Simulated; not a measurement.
The calculation's input:

```
crystal:
  lattice:
    - [4.0620870051, 4.6904940534, 7.6248676066]
    - [-6.0931305076, 1.1726235146, 7.6248676074]
    - [2.0310435025, -5.8631175629, 7.624867609]
  atoms:
    - { symbol: Rb, position: [0.5, 0.5, 0.5] }
    - { symbol: Rb, position: [0.6428571429, 0.7857142857, 0.0714285714] }
    - { symbol: Rb, position: [0.7857142857, 0.0714285714, 0.6428571429] }
    - { symbol: Rb, position: [0.9285714286, 0.3571428571, 0.2142857143] }
    - { symbol: Rb, position: [0.0714285714, 0.6428571429, 0.7857142857] }
    - { symbol: Rb, position: [0.2142857143, 0.9285714286, 0.3571428571] }
    - { symbol: Rb, position: [0.3571428571, 0.2142857143, 0.9285714286] }
    - { symbol: Lu, position: [0.0, 0.0, 0.0] }
    - { symbol: Lu, position: [0.1428571429, 0.2857142857, 0.5714285714] }
    - { symbol: Lu, position: [0.2857142857, 0.5714285714, 0.1428571429] }
    - { symbol: Lu, position: [0.4285714286, 0.8571428571, 0.7142857143] }
    - { symbol: Lu, position: [0.5714285714, 0.1428571429, 0.2857142857] }
    - { symbol: Lu, position: [0.7142857143, 0.4285714286, 0.8571428571] }
    - { symbol: Lu, position: [0.8571428571, 0.7142857143, 0.4285714286] }
    - { symbol: S, position: [0.270302766, 0.270302766, 0.270302766] }
    - { symbol: S, position: [0.4131599088, 0.5560170517, 0.8417313374] }
    - { symbol: S, position: [0.5560170517, 0.8417313374, 0.4131599088] }
    - { symbol: S, position: [0.6988741946, 0.1274456231, 0.9845884803] }
    - { symbol: S, position: [0.8417313374, 0.4131599088, 0.5560170517] }
    - { symbol: S, position: [0.9845884803, 0.6988741946, 0.1274456231] }
    - { symbol: S, position: [0.1274456231, 0.9845884803, 0.6988741946] }
    - { symbol: S, position: [0.729697234, 0.729697234, 0.729697234] }
    - { symbol: S, position: [0.8725543769, 0.0154115197, 0.3011258054] }
    - { symbol: S, position: [0.0154115197, 0.3011258054, 0.8725543769] }
    - { symbol: S, position: [0.1582686626, 0.5868400912, 0.4439829483] }
    - { symbol: S, position: [0.3011258054, 0.8725543769, 0.0154115197] }
    - { symbol: S, position: [0.4439829483, 0.1582686626, 0.5868400912] }
    - { symbol: S, position: [0.5868400912, 0.4439829483, 0.1582686626] }
basis:
  ecutwfc: 420
  xc_grid: 2
kpoints:
  mp_grid: { grid: [2, 2, 2], shift: [0.0, 0.0, 0.0] }
hamiltonian:
  xc: pbe
  hubbard: { sites: [{ species: S, l: p, u_eff: 5.5 }] }
scf:
  occupations: { method: gaussian, width: 0.02 }
output:
  forces: true
  stress: true
  eigenvalues: true
  write_density: true
  write_potential: true
  elf: true
  volumetric_format: npy
```

Run with:

```sh
dft run input.yaml --threads 8 --pin off --max-ram 14336MiB --backend cpu --events-out ev --progress --plain --runs-dir out
```

Space group R-3m; a generated structure, not necessarily the stable one; built by placing these elements on a known structure type; Hubbard U of 5.5 eV on S p only.

Theory: DFT PBE+U, scalar-relativistic, plane waves, PAW.

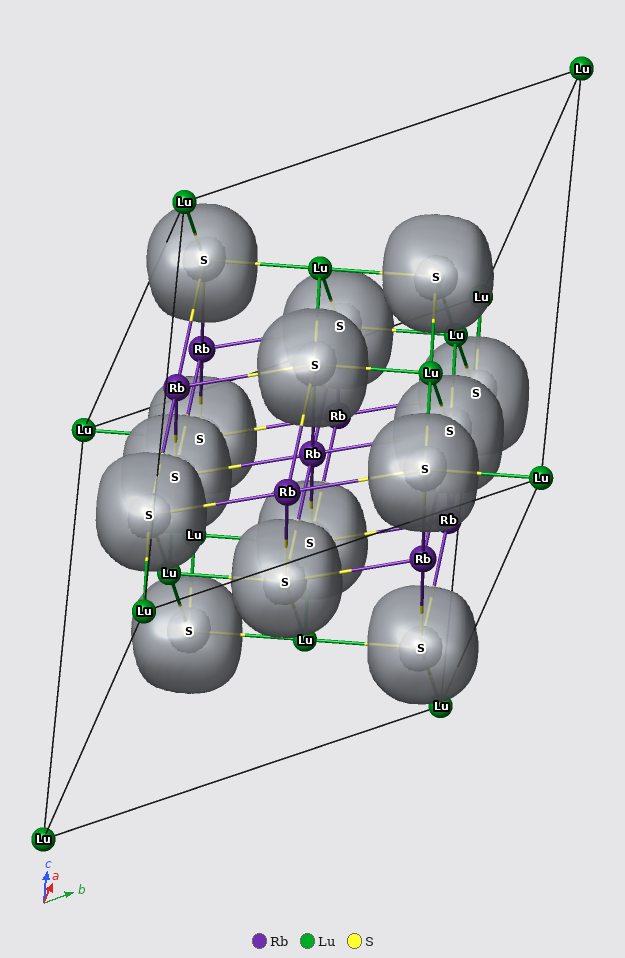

RbLuS2. Isosurface of the electron localisation function at 0.65 (grey), seen at an oblique angle. Only the valence region is drawn (cores and ρ < 0.01 e/Å³ removed). Sticks mark near contacts.

In a PAW calculation such maps are meaningful between the atoms, not at the nuclei.

> Identify the bonds, lone pairs and shells in this picture.

At this value the surface marks out 14 regions wrapped around S (the valence shell of each), counted in one cell of 28 atoms. Regions shared between cells count once.

Values along some short contacts:
Lu–S (2.75 Å): the ELF peaks at about 0.90 in the valence shell of S, 0.9 Å from its nucleus, and is about 0.30 at the midpoint. Rb–S (3.33 Å): the ELF peaks at about 0.90 in the valence shell of S, 0.9 Å from its nucleus, and drops to about 0.05 between the two atoms; a largely ionic contact.

> Does the calculation give a band gap?

It is gapped, with a Kohn–Sham gap of 3.7 eV at the computed k-points (the band edges may lie off the mesh, which would make the gap smaller).

Timing: the PBE+U single point behind this (28 atoms in its input) needed 11 s (wall time) on 8 threads of Arm Neoverse V2, with a peak memory of 3 GiB. The host was shared with other jobs. The program was a development build.
